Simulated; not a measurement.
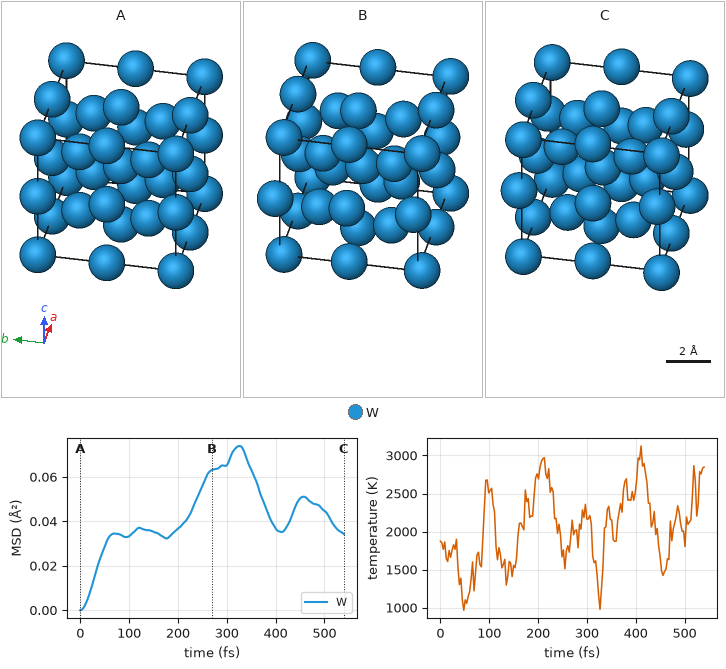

First-principles dynamics of a 16-atom cell of W, 540 fs long. The cell was cut from the bcc crystal. Frames (A at 0 fs, B at 270 fs, C at 540 fs) and the history of the run. A spheres-only model of the simulation cell, seen from a free direction.

Theory: DFT LDA, scalar-relativistic, plane waves, PAW. Settings: plane-wave cutoff 420 eV; k-point mesh 2 × 2 × 2; Fermi-Dirac smearing 0.17 eV; low-accuracy preset; volume 1.05 times that of the reference cell; Langevin thermostat (NVT); set temperature 2000 K; time step 3 fs; friction 0.02 per fs.

> What do the frames and curves show?

Over the second half the temperature averages 2166 K (spread ±430 K). The potential energy still changes at the end, so equilibrium isn't shown. The potential energy in the second half lies on average 283 meV per atom above the first frame. Root-mean-square distances from the starting positions over the second half, with the common drift of all atoms taken out: W 0.23 Å. That is small against the typical shortest distance between atoms in the first frame, about 2.8 Å: the atoms vibrate about their sites and the arrangement holds.

Limits of the set-up: the k-point mesh may be coarse for a cell with partly filled bands; the program's low-accuracy preset was used.

Time and hardware: the LDA dynamics run behind this (16 atoms in its input) took 12 min on 2 threads of Intel Xeon Platinum 8488C (Sapphire Rapids), with a peak memory of 0.94 GiB. Launch command: `dft run input.yaml --threads 2 --pin off --max-ram 5120MiB --backend cpu --events-out ev --progress --plain --runs-dir out`. The host was shared, so the time is rough. The program was a development build.
